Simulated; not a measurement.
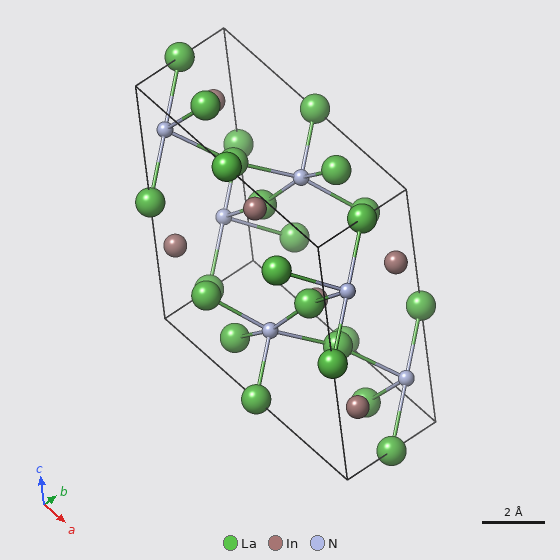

The figure gives a ball-and-stick picture of the atoms, viewed slightly off an axis. Thin lines show the supercell, with boundary atoms drawn in all their periodic places. The host is La3InN, in a cell of 20 sites, and the cell is neutral.

What defect is present?

Answer. A lanthanum vacancy. Around the empty site lie two N at about 2.7 Å.

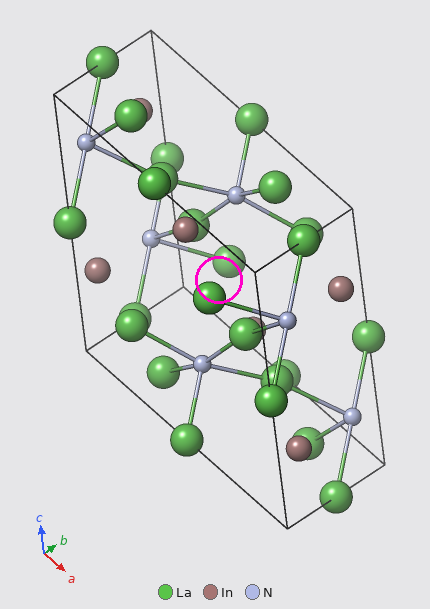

The same cell with a ring at the defect's site.

The atoms were relaxed in the host's cell with DFT PBE, scalar-relativistic, plane waves, PAW.

Time and hardware: the PBE relaxation behind this (19 atoms in its input) took 31 s of wall time on 8 threads of Arm Neoverse V1, with a peak memory of 2.4 GiB. The machine was shared, so the time is rough. The program was a development build.
